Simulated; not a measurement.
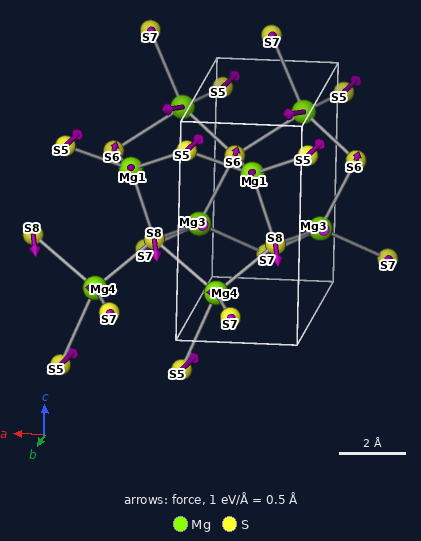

Starting geometry of a crystal of MgS (a generated structure, set up in P1) (coarse preliminary run) with the computed forces as purple arrows. A ball-and-stick model of the cell of the calculation, repeated 2 × 1 × 1 with one cell outlined, seen from a free direction.

The calculation used DFT PBE, scalar-relativistic, plane waves, PAW.

Input
```yaml
crystal:
  lattice:
    - [0.0254647667, -0.0413817626, 3.7644995328]
    - [6.9199057263, -0.0560960617, 0.0480444839]
    - [-0.0560960617, 6.994452568, -0.0780751481]
  atoms:
    - { symbol: Mg, position: [0.4938212234, 0.6762914655, 0.6771761885] }
    - { symbol: Mg, position: [0.232373499, 0.1447254542, 0.8125501051] }
    - { symbol: Mg, position: [1.0164725565, 0.347518409, 0.3425116845] }
    - { symbol: Mg, position: [0.7236874308, 0.8346982572, 0.1746730183] }
    - { symbol: S, position: [0.9885219355, 0.855537282, 0.8244393494] }
    - { symbol: S, position: [0.7395199792, 0.3324910035, 0.6556213596] }
    - { symbol: S, position: [0.5082252225, 0.1607533284, 0.1615300546] }
    - { symbol: S, position: [0.2973781532, 0.6479848002, 0.35149824] }
basis:
  ecutwfc: 420
kpoints:
  mp_grid: { grid: [4, 2, 2] }
hamiltonian:
  xc: pbe
scf:
  occupations: { method: gaussian, width: 0.1 }
  lower_state_search: "off"
output:
  forces: true
  stress: true
  eigenvalues: true
relax:
  adjacent_minimum: "off"
  f_tol: 0.025
  max_steps: 60
  cell: { stress_tol: 0.25 }
```

Run as
```bash
dft run input.yaml --threads 1 --pin off --max-ram 2560MiB --backend cpu --events-out ev --progress --plain --runs-dir out
```

**Is this structure relaxed? If not, where do the atoms go?**

It isn't relaxed: the largest force vector, on Mg2, is 2.37 eV/Å. The final displacements follow the starting forces only in part (cosine between the two patterns 0.80). The energy falls by 0.749 eV per cell of the calculation in 2 accepted moves (3 points after the start). Largest force component: 2.2 eV/Å at the start, 0.02 eV/Å at the end. The pressure goes from 0.61 to −0.02 GPa. The SCF was repeated once at an unchanged geometry on a basis and grid sized afresh for the cell, which shifted the energy by 0.1 meV per cell of the calculation at most. The largest move relative to the cell is that of S8, 0.25 Å along [−2 1 −1]. By element the largest moves are S 0.25 Å, Mg 0.21 Å. Cell: a 3.765 → 3.702 Å (−1.7 %), b 6.920 → 6.945 Å (+0.4 %), c 6.995 → 6.974 Å (−0.3 %), α 90.9° → 90.1°, β 91.3° → 89.9°, γ 89.2° → 90.1°. Volume −1.6 %. Near-neighbour distances that change, for instance: Mg4–S8 2.779 → 2.474 Å, Mg2–S5 2.217 → 2.490 Å, Mg4–S5 2.672 → 2.492 Å, Mg3–S8 2.345 → 2.494 Å. Bond angles that change, for instance: S6–Mg1–S8 89.0° → 99.0°, S7–Mg4–S8 107.9° → 98.2°, Mg2–S5–Mg4 105.4° → 96.3°. The space group, which depends on the tolerance, stays P1 (No. 1).

Time and hardware: the PBE cell relaxation behind this (8 atoms in its input) took 26 s of wall time on one thread of Arm Neoverse V1, with a peak memory of 0.36 GiB. The host was shared with other jobs. The program was a development build.
